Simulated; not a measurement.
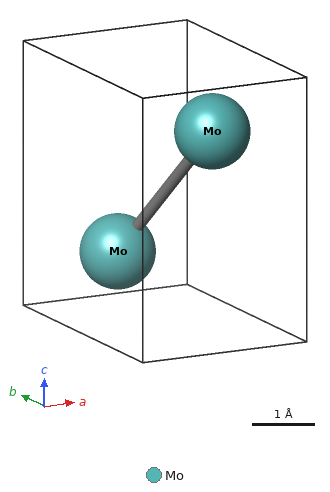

The input geometry (ball-and-stick view of the cell of the calculation, seen at an oblique angle). Near neighbours in the crystal (not all of them lie inside the picture): Mo has 12 Mo at 2.76 to 2.92 Å.

**Mo: band-structure calculation**

The run: band-structure calculation of Mo (P6₃/mmc, 2 atoms in the cell). Method and program: DFT, PBE, PAW with the program's default frozen-core files, scalar-relativistic, no spin polarisation.

It belongs to a series of runs on one base structure; here: volume scaled by 1, PAW files.

### Input
```yaml
crystal:
  lattice:
    - [2.7580637392, 0.0, 0.0]
    - [-1.3790318696, 2.3885532634, 0.0]
    - [0.0, 0.0, 4.8918777128]
  atoms:
    - { symbol: Mo, position: [0.3333333333, 0.6666666667, 0.25] }
    - { symbol: Mo, position: [0.6666666667, 0.3333333333, 0.75] }
kpoints:
  mp_grid: { grid: [15, 15, 8] }
  band_path:
    path:
      - [0.0, 0.0, 0.0]
      - [0.5, 0.0, 0.0]
      - [0.3333333333, 0.3333333333, 0.0]
      - [0.0, 0.0, 0.0]
      - [0.0, 0.0, 0.5]
      - [0.5, 0.0, 0.5]
      - [0.3333333333, 0.3333333333, 0.5]
      - [0.0, 0.0, 0.5]
      - [0.5, 0.0, 0.5]
    npoints: 8
scf:
  occupations: { method: fermi_dirac, width: 0.08 }
hamiltonian:
  xc: pbe
  pseudopotentials: { kind: paw }
output:
  forces: true
  stress: true
  eigenvalues: true
  populations: true
  dos: { projected: true, de: 0.2, e_range: [-14, 8] }
  write_density: true
  write_potential: true
  elf: true
  volumetric_format: npy
```

Launch command:
```bash
dft run input.yaml --threads 1 --pin off --max-ram 2048MiB --backend cpu --events-out ev --progress --plain --runs-dir out
```

### The program's output
```
Engine: dft, aarch64-unknown-linux-gnu
Pseudopotentials: kind: paw
Pseudopotential: Mo, paw, valence charge 14, recommended cutoff 420 eV (normal), Mo.paw
Functional definition: PBE
  parameter kappa = 0.804
  parameter beta = 0.06672455060314922
  exchange = pbe_x(kappa = kappa, mu = beta*pi^2/3)
  correlation = pbe_c(beta = beta)
Crystal: 2 atoms, lattice volume = 32.227 Å³
Basis set: ecut = 420 eV, 647 PW (Γ), exchange–correlation on 40×40×72 points (8 copies of the dense FFT grid, shifted against one another)
Bands: 18, of which v1, the nominal top of the filled ones, is band 14 counted from 1 (13 counted from 0)
Symmetry: 24 space group operations
Space group: P63/mmc (ITA 194), of the structure as read, at distance tolerance 3.2e-5 Å
k-points: 135 of 1800
Non-local potential: Mo, projectors of the file, l = 0: 3, l = 1: 2, l = 2: 2, l = 3: 1
PAW form: soft (Blöchl's): semilocal exchange-correlation on the pseudo side does not see the compensation charge
PAW one-centre angular grid: Mo, 590 points (default); XC on 64 Gauss nodes
Initial density: superposition of atomic densities (neutral atoms: chi_scale 0, normalization atom), corrected by the library's trained network
Initial wavefunctions: pseudopotential atomic-orbital guess
Functional: x = pbe(κ = 0.804, μ = 0.2195149727645171), c = pbe(β = 0.06672455060314922)
SCF iter   1: F=—  HF=-9911.199430 eV  |F-HF|=—  |Δ(HF+E_count)|=         —  Δρ=5.47e-3  dr2=8.81e-3  ethr=1.77e-3  ⟨swp⟩=5.1  Hψ=11025  notcnv=0
preconditioner: auto → Kerker (q_TF=auto, 2.665 Å⁻¹)  [metal: Δε(μ)=0.011 eV  Ē_g=4.352 eV  σ=0.080 eV  W_gap=0.03  n_scr=10 (ndim 8)  ℏωp=22.7 eV  f_vac=0.000  D(μ)=2.55/eV (n_scr^D=34)]
SCF iter   2: F=—  HF=-9911.197935 eV  |F-HF|=—  |Δ(HF+E_count)|=   1.49e-3  Δρ=3.33e-3  dr2=3.25e-3  ethr=3.15e-5  ⟨swp⟩=1.3  Hψ=3593  notcnv=0
SCF iter   3: F=—  HF=-9911.197362 eV  |F-HF|=—  |Δ(HF+E_count)|=   5.73e-4  Δρ=5.23e-4  dr2=6.35e-5  ethr=1.16e-5  ⟨swp⟩=2.0  Hψ=3266  notcnv=0
SCF iter   4: F=—  HF=-9911.197347 eV  |F-HF|=—  |Δ(HF+E_count)|=   1.46e-5  Δρ=1.43e-4  dr2=4.08e-6  ethr=2.27e-7  ⟨swp⟩=2.1  Hψ=4030  notcnv=0
SCF iter   5: F=—  HF=-9911.197346 eV  |F-HF|=—  |Δ(HF+E_count)|=   1.23e-6  Δρ=3.08e-5  dr2=1.87e-7  ethr=1.46e-8  ⟨swp⟩=2.0  Hψ=4081  notcnv=0
SCF iter   6: F=-9911.197346 eV  HF=-9911.197346 eV  |F-HF|=2.04e-10  |Δ(HF+E_count)|=   2.38e-8  Δρ=4.08e-6  dr2=3.79e-9  ethr=3.57e-10  ⟨swp⟩=7.0  Hψ=13333  notcnv=0
SCF 1 converged in 6 iterations: F = -9911.197346 eV  dr2 = 3.79e-9
  greatest PAW one-centre occupation: 0.998 electrons in one spin orbital (limit 2), on the Mo atom at site 1 (counted from 0), in its partial waves of l = 0
```

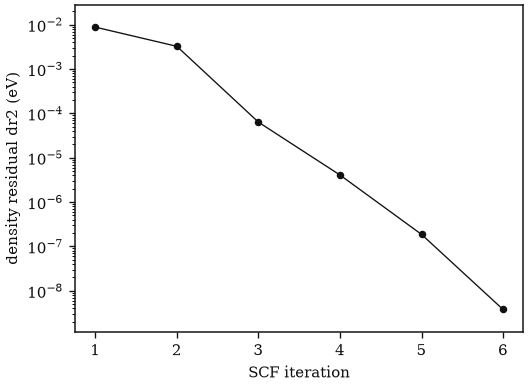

Convergence of the self-consistent field: density residual dr2 against the SCF iteration. The residual falls at every step.

```
NSCF: frozen V_eff on 65 k-points
SCF converged after 6 iterations
Free energy (F): -9911.197346 eV
Harris-Foulkes:  -9911.197346 eV  (|F-HF|=2.04e-10)
Internal energy: -9911.143559 eV  (E = F + TS)
E sigma→0 (E₀):  -9911.170453 eV
Entropy (-TS):   -0.053787 eV (-26.893 meV/atom)
Fermi energy:    20.065609 eV
--- Per-component energies (eV) ---
  E_band       = -126.213955
  E_kinetic    = 881.543319
  E_local      = -1623.167481  (includes V_loc(G=0)·N_el)
  E_nonlocal   = 286.375864
  E_hartree    = 537.261725
  E_xc         = -366.459174
  E_vxc        = -457.328051  (∫ρ·V_xc dr)
  E_paw        = -6402.707555  (= ΣΔE_a)
  E_vpaw       = -288.161880  (= ΣTr[D̂ρ^β])
  E_aug_tail   = 0.000085  (compensation charges beyond the density's cutoff)
  E_ewald      = -3223.990343
  E_smearing   = -0.053787  (= −TS)
  E_closure    = -0.000000  (closes the sum)
  Σ components = -9911.197346   (vs F -9911.197346, Δ=0.00e0)
--- Forces (eV/Å), atoms counted from 1 ---
  atom   1  Mo     0.00000000     0.00000000     0.00000000
  atom   2  Mo    -0.00000000    -0.00000000    -0.00000000
  max |Σ_I F_I| component: 6.94e-18 eV/Å
--- Stress (GPa, compression-positive) ---
       -0.001745      -0.000000      -0.000000
        0.000000      -0.001745      -0.000000
       -0.000000      -0.000000       0.013760
  P = ⅓ Tr σ = 0.0034 GPa (0.034 kbar)
--- Band table (eV; the first three rows and the last of 135) ---
  k-point 0: bands = ["-40.7773", "-40.6214", "-15.3304", "-14.2844", "-14.1250", "-14.1250", "-14.0204", "-14.0204", "13.2632", "15.3767", "18.3850", "19.4333", "19.4333", "19.9298", "19.9298", "20.6818", "21.5107", "21.5107"]
  k-point 1: bands = ["-40.7714", "-40.6274", "-15.2926", "-14.3264", "-14.1211", "-14.1211", "-14.0244", "-14.0244", "13.4041", "15.3904", "18.3323", "19.4131", "19.4131", "19.8791", "19.8791", "20.3293", "21.6313", "21.6313"]
  k-point 2: bands = ["-40.7547", "-40.6445", "-15.1842", "-14.4451", "-14.1098", "-14.1098", "-14.0358", "-14.0358", "13.8023", "15.4000", "18.2058", "19.3829", "19.3829", "19.5170", "19.7502", "19.7502", "21.9469", "21.9469"]
  k-point 134: bands = ["-40.4741", "-40.4741", "-15.0916", "-15.0916", "-14.9443", "-14.9443", "-14.4450", "-14.4450", "17.0291", "17.0291", "17.5219", "17.5219", "18.9588", "18.9588", "20.4714", "20.4714", "23.4921", "23.4921"]
--- Löwdin populations: 2 sites ---
  site symbol       q [e]
     0     Mo     13.9334
     1     Mo     13.9334
  spilling = 0.004757 (of n_electrons = 28.000000)
```

### File dos.tsv
```
# E-E_F[eV]	g_bin_mean(E)[states/eV]	N(E)
# format = dft-dos/2
# fermi_ev = 20.065609
# fermi_mp_grid = 15 15 8
# fermi_mp_shift = 0 0 0
# tetrahedron_fermi_ev = 20.087969
# g_bin_mean(E): the states in a bin one row spacing wide, centred on E, divided by that spacing. States that the method places at a single energy (under output.dos.method: tetrahedron, those of a tetrahedron whose four corners have one energy) are counted whole in the row whose bin holds that energy (on the edge of two bins, in the lower row). The sum of g_bin_mean over a run of rows, times the row spacing, is the number of states from half a spacing under the first of them to half a spacing over the last (a plain sum, not the trapezoid rule).
-14.000000	0.000000e0	1.600000e1
-13.800000	0.000000e0	1.600000e1
-13.600000	0.000000e0	1.600000e1
-13.400000	0.000000e0	1.600000e1
-13.200000	0.000000e0	1.600000e1
-13.000000	0.000000e0	1.600000e1
-12.800000	0.000000e0	1.600000e1
-12.600000	0.000000e0	1.600000e1
-12.400000	0.000000e0	1.600000e1
-12.200000	0.000000e0	1.600000e1
-12.000000	0.000000e0	1.600000e1
-11.800000	0.000000e0	1.600000e1
-11.600000	0.000000e0	1.600000e1
-11.400000	0.000000e0	1.600000e1
-11.200000	0.000000e0	1.600000e1
-11.000000	0.000000e0	1.600000e1
-10.800000	0.000000e0	1.600000e1
-10.600000	0.000000e0	1.600000e1
-10.400000	0.000000e0	1.600000e1
-10.200000	0.000000e0	1.600000e1
-10.000000	0.000000e0	1.600000e1
-9.800000	0.000000e0	1.600000e1
-9.600000	0.000000e0	1.600000e1
-9.400000	0.000000e0	1.600000e1
-9.200000	0.000000e0	1.600000e1
-9.000000	0.000000e0	1.600000e1
-8.800000	0.000000e0	1.600000e1
-8.600000	0.000000e0	1.600000e1
-8.400000	0.000000e0	1.600000e1
-8.200000	0.000000e0	1.600000e1
-8.000000	0.000000e0	1.600000e1
-7.800000	0.000000e0	1.600000e1
-7.600000	0.000000e0	1.600000e1
-7.400000	0.000000e0	1.600000e1
-7.200000	0.000000e0	1.600000e1
-7.000000	0.000000e0	1.600000e1
-6.800000	2.965077e-3	1.600000e1
-6.600000	4.832851e-2	1.600434e1
-6.400000	7.669326e-2	1.601710e1
-6.200000	1.068396e-1	1.603575e1
-6.000000	1.284392e-1	1.605917e1
-5.800000	1.551298e-1	1.608747e1
-5.600000	1.837708e-1	1.612132e1
-5.400000	2.152769e-1	1.616112e1
-5.200000	2.536509e-1	1.620775e1
-5.000000	3.058705e-1	1.626322e1
-4.800000	5.366372e-1	1.633152e1
-4.600000	1.441724e0	1.651850e1
-4.400000	2.534937e0	1.693068e1
-4.200000	2.516834e0	1.745066e1
-4.000000	2.654798e0	1.795804e1
-3.800000	3.164879e0	1.853485e1
-3.600000	2.555357e0	1.913621e1
-3.400000	1.992452e0	1.958053e1
-3.200000	2.458870e0	1.997588e1
-3.000000	2.802422e0	2.056650e1
-2.800000	2.600617e0	2.109062e1
-2.600000	2.352513e0	2.158010e1
-2.400000	2.176064e0	2.203281e1
-2.200000	2.968819e0	2.253299e1
-2.000000	2.471593e0	2.312866e1
-1.800000	1.749873e0	2.352031e1
-1.600000	1.132838e0	2.380108e1
-1.400000	2.399713e0	2.413305e1
-1.200000	3.141635e0	2.469226e1
-1.000000	2.601005e0	2.529147e1
-0.800000	2.930318e0	2.583421e1
-0.600000	2.704955e0	2.639546e1
-0.400000	2.587615e0	2.695072e1
-0.200000	2.409215e0	2.742658e1
0.000000	2.659392e0	2.794280e1
0.200000	2.942240e0	2.848674e1
0.400000	2.868851e0	2.909535e1
0.600000	2.346073e0	2.961345e1
0.800000	1.852314e0	3.002497e1
1.000000	1.854626e0	3.039569e1
1.200000	1.895558e0	3.076628e1
1.400000	1.936122e0	3.115649e1
1.600000	1.697771e0	3.151567e1
1.800000	1.604744e0	3.184766e1
2.000000	1.503729e0	3.215527e1
2.200000	1.750621e0	3.246332e1
2.400000	2.344525e0	3.288614e1
2.600000	1.988557e0	3.333807e1
2.800000	1.623128e0	3.368617e1
3.000000	1.622029e0	3.400840e1
3.200000	1.544874e0	3.432904e1
3.400000	1.570626e0	3.463302e1
3.600000	1.694877e0	3.495980e1
3.800000	1.741023e0	3.531254e1
4.000000	1.590321e0	3.563868e1
4.200000	7.547551e-1	3.590332e1
4.400000	2.271708e-1	3.598276e1
4.600000	2.342373e-2	3.600000e1
4.800000	0.000000e0	3.600000e1
5.000000	0.000000e0	3.600000e1
5.200000	0.000000e0	3.600000e1
5.400000	0.000000e0	3.600000e1
5.600000	0.000000e0	3.600000e1
5.800000	0.000000e0	3.600000e1
6.000000	0.000000e0	3.600000e1
6.200000	0.000000e0	3.600000e1
6.400000	0.000000e0	3.600000e1
6.600000	0.000000e0	3.600000e1
6.800000	0.000000e0	3.600000e1
7.000000	0.000000e0	3.600000e1
7.200000	0.000000e0	3.600000e1
7.400000	0.000000e0	3.600000e1
7.600000	0.000000e0	3.600000e1
7.800000	0.000000e0	3.600000e1
8.000000	0.000000e0	3.600000e1
```

### File populations.tsv
```
# site	symbol	l	j	q
# orbitals = lowdin
# n_electrons = 28.000000
# spilling = 0.004757
0	Mo	0_4S	-	1.946843
0	Mo	0_5S	-	0.735918
0	Mo	1_4P	-	5.984237
0	Mo	2_4D	-	5.266411
1	Mo	0_4S	-	1.946843
1	Mo	0_5S	-	0.735918
1	Mo	1_4P	-	5.984237
1	Mo	2_4D	-	5.266411
```

### File rho_z.tsv
```
# z_ang	rho[e/angstrom^3]
# format = dft-planar-average/11
# lattice	2.758063739	0.000000000	0.000000000
# lattice	-1.379031870	2.388553263	0.000000000
# lattice	0.000000000	0.000000000	4.891877713
# sites	2
# site	42	0.000000000	1.592368842	1.222969428
# site	42	1.379031870	0.796184421	3.668908285
0.000000	2.631642e-1
0.135885	2.752223e-1
0.271771	3.175085e-1
0.407656	4.159142e-1
0.543542	6.019325e-1
0.679427	8.768509e-1
0.815313	1.194738e0
0.951198	1.478428e0
1.087084	1.664049e0
1.222969	1.726790e0
1.358855	1.664049e0
1.494740	1.478428e0
1.630626	1.194738e0
1.766511	8.768509e-1
1.902397	6.019325e-1
2.038282	4.159142e-1
2.174168	3.175085e-1
2.310053	2.752223e-1
2.445939	2.631642e-1
2.581824	2.752223e-1
2.717710	3.175085e-1
2.853595	4.159142e-1
2.989481	6.019325e-1
3.125366	8.768509e-1
3.261252	1.194738e0
3.397137	1.478428e0
3.533023	1.664049e0
3.668908	1.726790e0
3.804794	1.664049e0
3.940679	1.478428e0
4.076565	1.194738e0
4.212450	8.768509e-1
4.348336	6.019325e-1
4.484221	4.159142e-1
4.620107	3.175085e-1
4.755992	2.752223e-1
```

### File v_z.tsv
```
# z_ang	v_es[eV]	v_tot[eV]
# format = dft-planar-average/11
# xc	pbe
# density_cutoff_ev	1680
# datasets	Mo=:simpson_from_first_knot:soft
# lattice	2.758063739	0.000000000	0.000000000
# lattice	-1.379031870	2.388553263	0.000000000
# lattice	0.000000000	0.000000000	4.891877713
# sites	2
# site	42	0.000000000	1.592368842	1.222969428
# site	42	1.379031870	0.796184421	3.668908285
0.000000	1.964250e1	9.254902e0
0.135885	1.917723e1	8.737987e0
0.271771	1.762404e1	6.898342e0
0.407656	1.478149e1	3.407722e0
0.543542	1.081034e1	-1.524735e0
0.679427	6.277787e0	-7.183238e0
0.815313	1.903457e0	-1.264272e1
0.951198	-1.679140e0	-1.709153e1
1.087084	-4.012720e0	-1.996399e1
1.222969	-4.821690e0	-2.095287e1
1.358855	-4.012720e0	-1.996399e1
1.494740	-1.679140e0	-1.709153e1
1.630626	1.903457e0	-1.264272e1
1.766511	6.277787e0	-7.183238e0
1.902397	1.081034e1	-1.524735e0
2.038282	1.478149e1	3.407722e0
2.174168	1.762404e1	6.898342e0
2.310053	1.917723e1	8.737987e0
2.445939	1.964250e1	9.254902e0
2.581824	1.917723e1	8.737987e0
2.717710	1.762404e1	6.898342e0
2.853595	1.478149e1	3.407722e0
2.989481	1.081034e1	-1.524735e0
3.125366	6.277787e0	-7.183238e0
3.261252	1.903457e0	-1.264272e1
3.397137	-1.679140e0	-1.709153e1
3.533023	-4.012720e0	-1.996399e1
3.668908	-4.821690e0	-2.095287e1
3.804794	-4.012720e0	-1.996399e1
3.940679	-1.679140e0	-1.709153e1
4.076565	1.903457e0	-1.264272e1
4.212450	6.277787e0	-7.183238e0
4.348336	1.081034e1	-1.524735e0
4.484221	1.478149e1	3.407722e0
4.620107	1.762404e1	6.898342e0
4.755992	1.917723e1	8.737987e0
```

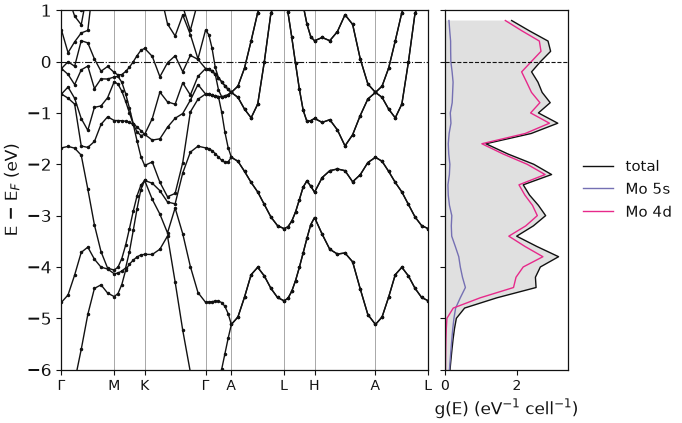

Band structure along Γ–M–K–Γ–A–L–H–A–L and density of states (projected on Löwdin-orthogonalised atomic shells), with energies from the Fermi level. Bands cross the Fermi level: a metal at this level of theory.

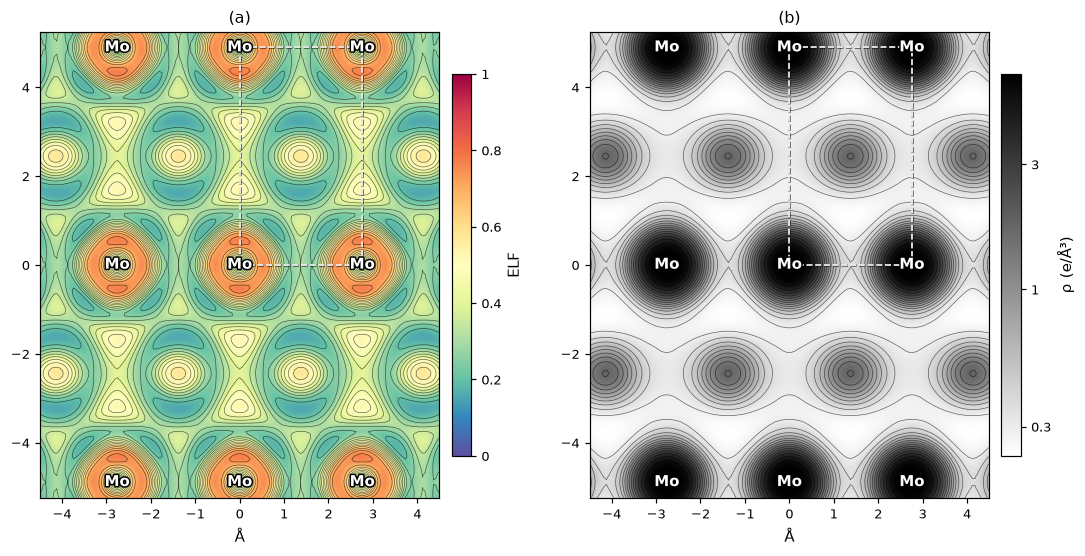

(a) electron localisation function; (b) valence pseudo-density on the (100) plane of the conventional cell. The plane passes through Mo nuclei. Mo–Mo (2.76 Å): ρ at the midpoint is about 0.36 e/Å³; the ELF is about 0.30 at the midpoint (no localised pair between them). Away from the nuclei the density in this plane falls to 0.23 e/Å³ at its lowest.5. The strong features right at Mo lie inside the PAW spheres (semicore, d or f shells) and say nothing about bonding. The plotted fields are those of the smooth pseudo-waves, so they aren't physical inside the PAW spheres.

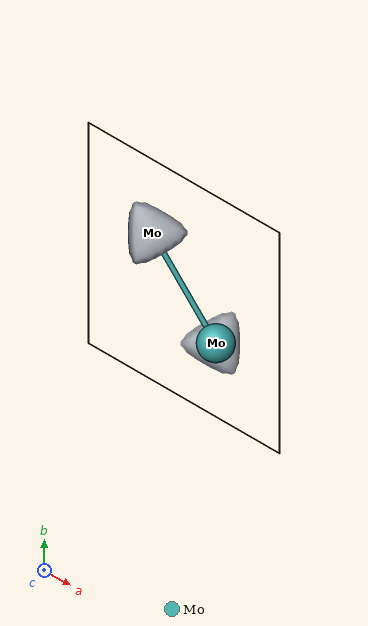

Isosurface of the electron localisation function at 0.45 (grey), seen along the c axis. Core shells and regions of very low density are left out. Sticks mark near contacts. The outline is the cell set on symmetry axes. Profiles from the grid: Mo–Mo (2.76 Å): the ELF is about 0.30 at the midpoint (no localised pair between them). Mo–Mo (2.92 Å): the ELF is about 0.30 at the midpoint; no shared electron pair.

### Key numbers

| quantity | value |
| --- | --- |
| outcome | converged |
| space group (tolerance 0.01 Å) | P6₃/mmc (194) |
| electrons treated | 28 |
| free energy | −9911.1973 eV |
| Fermi energy | 20.066 eV |
| pressure | 0.00 GPa |
| electronic character | metal |
| largest force (length of the vector) | under 0.001 eV/Å |
| hardware | 1 thread of Arm Neoverse V1, 24 GiB of memory available, shared host |
| wall time | 5.2 s |
| peak memory | 0.33 GiB |
